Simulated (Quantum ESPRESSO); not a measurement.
## Projected density-of-states run of CsGeCl3 (part 1 of 2)

The run: projected density-of-states run of CsGeCl3 (P6/mmm, 5 atoms in the cell). Method and program: Kohn-Sham DFT of a periodic cell, SOGGA, SSSP 1.3 efficiency PBE, no spin polarisation (Quantum ESPRESSO 7.5).

The structure was made by a generator; it need not be a known phase.

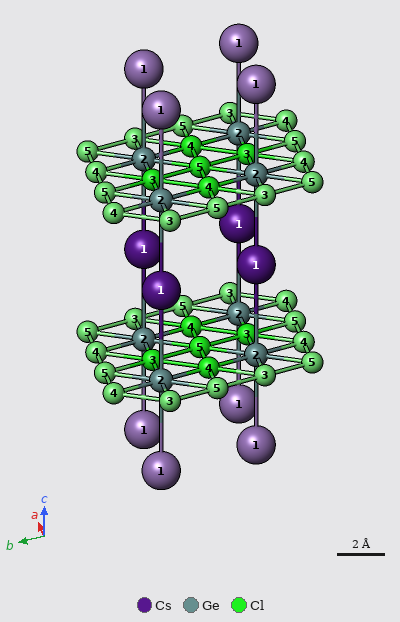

Figure 1. The structure as given in the input (ball-and-stick view of the cell of the calculation, seen at an oblique angle; neighbours outside the cell are drawn fainter; atoms are numbered from 1 in the order of the input). An atom can appear more than once, as a periodic image. Near neighbours in the periodic cell (some may lie outside the picture): Cs has 2 Ge at 4.16 Å; Ge has 6 Cl at 2.62 Å and 2 Cs at 4.16 Å; Cl has 4 Cl at 2.62 Å and 2 Ge at 2.62 Å.

The input
```
&CONTROL
  calculation = 'scf'
  prefix = 'pwscf'
  outdir = './tmp'
  pseudo_dir = './pseudo'
  tprnfor = .true.
  tstress = .true.
  disk_io = 'low'
/
&SYSTEM
  ibrav = 0
  A = 5.24720862
  nat = 5
  ntyp = 3
  ecutwfc = 55
  ecutrho = 440
  nbnd = 31
  input_dft = 'XC-000I-000I-150L-130L-000I-000I'
  occupations = 'smearing'
  smearing = 'fd'
  degauss = 0.02204959
/
&ELECTRONS
  conv_thr = 1d-09
  electron_maxstep = 120
  mixing_beta = 0.5
  startingwfc = 'random'
/
ATOMIC_SPECIES
Cs   132.9055 Cs_pbe_v1.uspp.F.UPF
Ge    72.6300 ge_pbe_v1.4.uspp.F.UPF
Cl    35.4500 cl_pbe_v1.4.uspp.F.UPF
CELL_PARAMETERS alat
   1.0000000000    0.0000000000    0.0000000000
  -0.5000000000    0.8660254030    0.0000000000
   0.0000000000    0.0000000000    1.5871583356
ATOMIC_POSITIONS alat
Cs     0.0000000000    0.0000000000    0.7935791678
Ge     0.0000000000    0.0000000000    0.0000000000
Cl     0.5000000000    0.0000000000    0.0000000000
Cl    -0.2500000000    0.4330127015    0.0000000000
Cl     0.2500000000    0.4330127015    0.0000000000
K_POINTS automatic
6 6 4 0 0 0
```

File pp_density.in
```
&INPUTPP
  prefix = 'pwscf'
  outdir = './tmp'
  filplot = 'density.dat'
  plot_num = 0
/
&PLOT
  nfile = 1
  filepp(1) = 'density.dat'
  iflag = 3
  output_format = 6
  fileout = 'density.cube'
/
```

File pp_potential.in
```
&INPUTPP
  prefix = 'pwscf'
  outdir = './tmp'
  filplot = 'potential.dat'
  plot_num = 11
/
&PLOT
  nfile = 1
  filepp(1) = 'potential.dat'
  iflag = 3
  output_format = 6
  fileout = 'potential.cube'
/
```

File nscf.in
```
&CONTROL
  calculation = 'nscf'
  prefix = 'pwscf'
  outdir = './tmp'
  pseudo_dir = './pseudo'
  disk_io = 'low'
/
&SYSTEM
  ibrav = 0
  A = 5.24720862
  nat = 5
  ntyp = 3
  ecutwfc = 55
  ecutrho = 440
  nbnd = 31
  input_dft = 'XC-000I-000I-150L-130L-000I-000I'
  occupations = 'tetrahedra_opt'
/
&ELECTRONS
  conv_thr = 1d-08
  electron_maxstep = 120
  mixing_beta = 0.5
  startingwfc = 'random'
/
ATOMIC_SPECIES
Cs   132.9055 Cs_pbe_v1.uspp.F.UPF
Ge    72.6300 ge_pbe_v1.4.uspp.F.UPF
Cl    35.4500 cl_pbe_v1.4.uspp.F.UPF
CELL_PARAMETERS alat
   1.0000000000    0.0000000000    0.0000000000
  -0.5000000000    0.8660254030    0.0000000000
   0.0000000000    0.0000000000    1.5871583356
ATOMIC_POSITIONS alat
Cs     0.0000000000    0.0000000000    0.7935791678
Ge     0.0000000000    0.0000000000    0.0000000000
Cl     0.5000000000    0.0000000000    0.0000000000
Cl    -0.2500000000    0.4330127015    0.0000000000
Cl     0.2500000000    0.4330127015    0.0000000000
K_POINTS automatic
9 9 6 0 0 0
```

File projwfc.in
```
&PROJWFC
  prefix = 'pwscf'
  outdir = './tmp'
  filpdos = 'p'
  Emin = -11
  Emax = 14
  DeltaE = 0.05
/
```

Run on 1 thread of AMD EPYC (Zen 5), 16 GiB of memory available, shared host.

Run as:
```bash
OMP_NUM_THREADS=1 pw.x -in pw.in > pw.out
OMP_NUM_THREADS=1 pp.x -in pp_density.in > pp_density.out
OMP_NUM_THREADS=1 pp.x -in pp_potential.in > pp_potential.out
OMP_NUM_THREADS=1 pw.x -in nscf.in > nscf.out
OMP_NUM_THREADS=1 projwfc.x -in projwfc.in > projwfc.out
```

The program's output
```
This program is part of the open-source Quantum ESPRESSO suite
     for quantum simulation of materials; please cite
         "P. Giannozzi et al., J. Phys.:Condens. Matter 21 395502 (2009);
         "P. Giannozzi et al., J. Phys.:Condens. Matter 29 465901 (2017);
         "P. Giannozzi et al., J. Chem. Phys. 152 154105 (2020);
          URL
     in publications or presentations arising from this work. More details at

     IMPORTANT: XC functional enforced from input :
     Exchange-correlation= XC-000I-000I-150L-130L-000I-000I
                           (   0   0 150 130   0   0   0)
     Any further DFT definition will be discarded
     Please, verify this is what you really want

     Message from routine setup:
     using ibrav=0 with symmetry is DISCOURAGED, use correct ibrav instead

     G-vector sticks info
     --------------------
     sticks:   dense  smooth     PW     G-vecs:    dense   smooth      PW
     Sum        2989    1495    421               208857    73857   11175

     Using Slab Decomposition

     bravais-lattice index     =            0
     lattice parameter (alat)  =       9.9158  a.u.
     unit-cell volume          =    1340.0854 (a.u.)^3
     number of atoms/cell      =            5
     number of atomic types    =            3
     number of electrons       =        44.00
     number of Kohn-Sham states=           31
     kinetic-energy cutoff     =      55.0000  Ry
     charge density cutoff     =     440.0000  Ry
     scf convergence threshold =      1.0E-09
     mixing beta               =       0.5000
     number of iterations used =            8  plain     mixing
     Exchange-correlation= XC-000I-000I-150L-130L-000I-000I
                           (   0   0 150 130   0   0   0)

     celldm(1)=   9.915787  celldm(2)=   0.000000  celldm(3)=   0.000000
     celldm(4)=   0.000000  celldm(5)=   0.000000  celldm(6)=   0.000000

     crystal axes: (cart. coord. in units of alat)
               a(1) = (   1.000000   0.000000   0.000000 )
               a(2) = (  -0.500000   0.866025   0.000000 )
               a(3) = (   0.000000   0.000000   1.587158 )

     reciprocal axes: (cart. coord. in units 2 pi/alat)
               b(1) = (  1.000000  0.577350 -0.000000 )
               b(2) = (  0.000000  1.154701  0.000000 )
               b(3) = (  0.000000 -0.000000  0.630057 )

     PseudoPot. # 1 for Cs read from file:
     Cs_pbe_v1.uspp.F.UPF
     Pseudo is Ultrasoft + core correction, Zval =  9.0
     Generated by new atomic code, or converted to UPF format
     Using radial grid of  905 points,  6 beta functions with:
                l(1) =   0
                l(2) =   0
                l(3) =   1
                l(4) =   1
                l(5) =   2
                l(6) =   2
     Q(r) pseudized with  6 coefficients,  rinner =    1.500   1.500   1.500
                                                       1.500   1.500

     PseudoPot. # 2 for Ge read from file:
     ge_pbe_v1.4.uspp.F.UPF
     Pseudo is Ultrasoft + core correction, Zval = 14.0
     Generated by new atomic code, or converted to UPF format
     Using radial grid of  873 points,  6 beta functions with:
                l(1) =   0
                l(2) =   0
                l(3) =   1
                l(4) =   1
                l(5) =   2
                l(6) =   2
     Q(r) pseudized with  8 coefficients,  rinner =    1.400   1.400   1.400
                                                       1.400   1.400

     PseudoPot. # 3 for Cl read from file:
     cl_pbe_v1.4.uspp.F.UPF
     Pseudo is Ultrasoft + core correction, Zval =  7.0
     Generated by new atomic code, or converted to UPF format
     Using radial grid of  909 points,  6 beta functions with:
                l(1) =   0
                l(2) =   0
                l(3) =   1
                l(4) =   1
                l(5) =   2
                l(6) =   2
     Q(r) pseudized with  8 coefficients,  rinner =    1.300   1.300   1.300
                                                       1.300   1.300

     atomic species   valence    mass     pseudopotential
     Cs                9.00   132.90550     Cs( 1.00)
     Ge               14.00    72.63000     Ge( 1.00)
     Cl                7.00    35.45000     Cl( 1.00)

     24 Sym. Ops., with inversion, found

   Cartesian axes

     site n.     atom                  positions (alat units)
         1        Cs     tau(   1) = (   0.0000000   0.0000000   0.7935792  )
         2        Ge     tau(   2) = (   0.0000000   0.0000000   0.0000000  )
         3        Cl     tau(   3) = (   0.5000000   0.0000000   0.0000000  )
         4        Cl     tau(   4) = (  -0.2500000   0.4330127   0.0000000  )
         5        Cl     tau(   5) = (   0.2500000   0.4330127   0.0000000  )

     number of k points=    21  Fermi-Dirac smearing, width (Ry)=  0.0220
                       cart. coord. in units 2pi/alat
        k(    1) = (   0.0000000   0.0000000   0.0000000), wk =   0.0138889
        k(    2) = (   0.0000000   0.0000000   0.1575142), wk =   0.0277778
        k(    3) = (   0.0000000   0.0000000  -0.3150284), wk =   0.0138889
        k(    4) = (   0.0000000   0.1924501   0.0000000), wk =   0.0833333
        k(    5) = (   0.0000000   0.1924501   0.1575142), wk =   0.1666667
        k(    6) = (   0.0000000   0.1924501  -0.3150284), wk =   0.0833333
        k(    7) = (   0.0000000   0.3849002   0.0000000), wk =   0.0833333
        k(    8) = (   0.0000000   0.3849002   0.1575142), wk =   0.1666667
        k(    9) = (   0.0000000   0.3849002  -0.3150284), wk =   0.0833333
        k(   10) = (   0.0000000  -0.5773503   0.0000000), wk =   0.0416667
        k(   11) = (   0.0000000  -0.5773503   0.1575142), wk =   0.0833333
        k(   12) = (   0.0000000  -0.5773503  -0.3150284), wk =   0.0416667
        k(   13) = (   0.1666667   0.2886751   0.0000000), wk =   0.0833333
        k(   14) = (   0.1666667   0.2886751   0.1575142), wk =   0.1666667
        k(   15) = (   0.1666667   0.2886751  -0.3150284), wk =   0.0833333
        k(   16) = (   0.1666667   0.4811252   0.0000000), wk =   0.1666667
        k(   17) = (   0.1666667   0.4811252   0.1575142), wk =   0.3333333
        k(   18) = (   0.1666667   0.4811252  -0.3150284), wk =   0.1666667
        k(   19) = (   0.3333333   0.5773503   0.0000000), wk =   0.0277778
        k(   20) = (   0.3333333   0.5773503   0.1575142), wk =   0.0555556
        k(   21) = (   0.3333333   0.5773503  -0.3150284), wk =   0.0277778

     Dense  grid:   208857 G-vectors     FFT dimensions: (  72,  72, 108)

     Smooth grid:    73857 G-vectors     FFT dimensions: (  48,  48,  75)

     WARNING: libxc functional with ID  130 depends
      on external parameters: check the user_guide of
      QE if you need to modify them or to check their
      default values.

     Initial potential from superposition of free atoms

     starting charge      43.9597, renormalised to      44.0000

     negative rho (up, down):  4.450E-02 0.000E+00
     Starting wfcs are random

     Self-consistent Calculation

     iteration #  1     ecut=    55.00 Ry     beta= 0.50
     Davidson diagonalization with overlap
     ethr =  1.00E-02,  avg # of iterations =  9.1

     negative rho (up, down):  4.525E-02 0.000E+00

     total energy              =    -374.47938652 Ry
     estimated scf accuracy    <       0.44160454 Ry

     iteration #  2     ecut=    55.00 Ry     beta= 0.50
     Davidson diagonalization with overlap
     ethr =  1.00E-03,  avg # of iterations =  4.6

     negative rho (up, down):  4.448E-02 0.000E+00

     total energy              =    -374.53234797 Ry
     estimated scf accuracy    <       1.04479807 Ry

     iteration #  3     ecut=    55.00 Ry     beta= 0.50
     Davidson diagonalization with overlap
     ethr =  1.00E-03,  avg # of iterations =  2.0

     negative rho (up, down):  4.448E-02 0.000E+00

     total energy              =    -374.70034980 Ry
     estimated scf accuracy    <       0.03802787 Ry

     iteration #  4     ecut=    55.00 Ry     beta= 0.50
     Davidson diagonalization with overlap
     ethr =  8.64E-05,  avg # of iterations =  2.9

     negative rho (up, down):  4.485E-02 0.000E+00

     total energy              =    -374.69273610 Ry
     estimated scf accuracy    <       0.02383299 Ry

     iteration #  5     ecut=    55.00 Ry     beta= 0.50
     Davidson diagonalization with overlap
     ethr =  5.42E-05,  avg # of iterations =  3.9

     negative rho (up, down):  4.476E-02 0.000E+00

     total energy              =    -374.69705603 Ry
     estimated scf accuracy    <       0.00169974 Ry

     iteration #  6     ecut=    55.00 Ry     beta= 0.50
     Davidson diagonalization with overlap
     ethr =  3.86E-06,  avg # of iterations =  7.6

     negative rho (up, down):  4.468E-02 0.000E+00

     total energy              =    -374.69704426 Ry
     estimated scf accuracy    <       0.00049603 Ry

     iteration #  7     ecut=    55.00 Ry     beta= 0.50
     Davidson diagonalization with overlap
     ethr =  1.13E-06,  avg # of iterations =  2.0

     negative rho (up, down):  4.466E-02 0.000E+00

     total energy              =    -374.69714731 Ry
     estimated scf accuracy    <       0.00000760 Ry

     iteration #  8     ecut=    55.00 Ry     beta= 0.50
     Davidson diagonalization with overlap
     ethr =  1.73E-08,  avg # of iterations =  6.9

     negative rho (up, down):  4.459E-02 0.000E+00

     total energy              =    -374.69716684 Ry
     estimated scf accuracy    <       0.00000069 Ry

     iteration #  9     ecut=    55.00 Ry     beta= 0.50
     Davidson diagonalization with overlap
     ethr =  1.57E-09,  avg # of iterations =  4.0

     negative rho (up, down):  4.455E-02 0.000E+00

     total energy              =    -374.69716659 Ry
     estimated scf accuracy    <       0.00000119 Ry

     iteration # 10     ecut=    55.00 Ry     beta= 0.50
     Davidson diagonalization with overlap
     ethr =  1.57E-09,  avg # of iterations =  2.1

     negative rho (up, down):  4.455E-02 0.000E+00

     total energy              =    -374.69716686 Ry
     estimated scf accuracy    <       0.00000022 Ry

     iteration # 11     ecut=    55.00 Ry     beta= 0.50
     Davidson diagonalization with overlap
     ethr =  5.05E-10,  avg # of iterations =  2.0

     negative rho (up, down):  4.455E-02 0.000E+00

     total energy              =    -374.69716690 Ry
     estimated scf accuracy    <          3.1E-09 Ry

     iteration # 12     ecut=    55.00 Ry     beta= 0.50
     Davidson diagonalization with overlap
     ethr =  7.05E-12,  avg # of iterations =  6.5

     negative rho (up, down):  4.455E-02 0.000E+00

     End of self-consistent calculation

          k = 0.0000 0.0000 0.0000 (  9175 PWs)   bands (ev):

   -20.8745 -20.8745 -20.8186 -20.8186 -20.8164 -19.9352 -13.6280 -10.6544
   -10.6544  -6.6984  -6.6984  -6.6302  -3.5914  -3.1774  -3.1774  -3.1068
    -1.4384   1.2987   1.2987   3.0116   3.4943   4.4087   4.4087   4.9396
     6.5982   6.7708   6.7708   7.7262   7.7262   7.9291   9.5591

          k = 0.0000 0.0000 0.1575 (  9247 PWs)   bands (ev):

   -20.8745 -20.8745 -20.8186 -20.8186 -20.8164 -19.9353 -13.6281 -10.6544
   -10.6544  -6.6983  -6.6983  -6.6296  -3.5914  -3.1780  -3.1780  -3.0924
    -1.4652   1.2975   1.2975   3.0116   3.5998   4.4084   4.4084   4.7612
     6.4894   6.7929   6.7929   7.8603   7.8603   8.2438   9.2709

          k = 0.0000 0.0000-0.3150 (  9218 PWs)   bands (ev):

   -20.8745 -20.8745 -20.8186 -20.8186 -20.8164 -19.9353 -13.6283 -10.6544
   -10.6544  -6.6982  -6.6982  -6.6290  -3.5914  -3.1786  -3.1786  -3.0775
    -1.4921   1.2964   1.2964   3.0116   3.7153   4.4082   4.4082   4.6235
     6.2829   6.8154   6.8154   8.0410   8.0410   8.7842   9.1246

          k = 0.0000 0.1925 0.0000 (  9230 PWs)   bands (ev):

   -20.8744 -20.8738 -20.8187 -20.8186 -20.8159 -19.9335 -13.4984 -10.9352
   -10.6946  -6.7348  -6.7069  -6.6248  -4.3349  -3.1728  -2.8614  -1.5030
    -1.3025   1.0755   1.2726   2.5364   3.6644   3.8010   4.2775   4.6822
     6.3593   6.7341   7.0390   7.0492   7.7119   8.8580   8.9362

          k = 0.0000 0.1925 0.1575 (  9245 PWs)   bands (ev):

   -20.8744 -20.8738 -20.8187 -20.8186 -20.8159 -19.9335 -13.4985 -10.9352
   -10.6946  -6.7349  -6.7069  -6.6258  -4.3256  -3.1725  -2.8620  -1.4975
    -1.3245   1.0743   1.2725   2.5364   3.6659   3.8783   4.2773   4.5468
     6.3727   6.4739   7.0708   7.4892   7.7981   8.8053   9.0333

          k = 0.0000 0.1925-0.3150 (  9244 PWs)   bands (ev):

   -20.8744 -20.8738 -20.8187 -20.8186 -20.8159 -19.9336 -13.4986 -10.9352
   -10.6945  -6.7349  -6.7068  -6.6268  -4.3163  -3.1722  -2.8626  -1.4905
    -1.3482   1.0732   1.2724   2.5364   3.6664   3.9450   4.2770   4.4690
     6.2016   6.4114   7.0938   7.8987   7.9887   8.7157   9.1773

          k = 0.0000 0.3849 0.0000 (  9212 PWs)   bands (ev):

   -20.8742 -20.8723 -20.8188 -20.8187 -20.8148 -19.9301 -13.1370 -11.5698
   -10.7718  -6.8058  -6.7238  -6.6140  -5.0405  -2.1329  -2.0076  -0.9188
     0.3149   0.5136   1.2219   1.2635   2.2444   4.2466   4.2891   4.5320
     5.8795   6.5407   6.6106   7.1781   7.6661   7.8294   9.0976

          k = 0.0000 0.3849 0.1575 (  9230 PWs)   bands (ev):

   -20.8742 -20.8723 -20.8188 -20.8187 -20.8148 -19.9301 -13.1370 -11.5698
   -10.7718  -6.8061  -6.7239  -6.6187  -5.0275  -2.1320  -2.0081  -0.9306
     0.3209   0.5085   1.2237   1.2635   2.2451   4.0594   4.2465   4.7049
     5.9091   6.2943   6.6724   7.6567   7.6571   7.8576   9.1962

          k = 0.0000 0.3849-0.3150 (  9222 PWs)   bands (ev):

   -20.8742 -20.8723 -20.8188 -20.8187 -20.8148 -19.9301 -13.1371 -11.5699
   -10.7718  -6.8064  -6.7239  -6.6233  -5.0146  -2.1310  -2.0086  -0.9427
     0.3275   0.5030   1.2255   1.2634   2.2458   3.9059   4.2464   4.8420
     5.9655   6.0366   6.7223   7.6584   7.8730   8.2976   8.8558

          k = 0.0000-0.5774 0.0000 (  9264 PWs)   bands (ev):
```

Timing: the Quantum ESPRESSO run behind this (5 atoms in its input) took 5.4 min on one thread of AMD EPYC 9R45 (Zen 5). The machine was shared with other jobs.
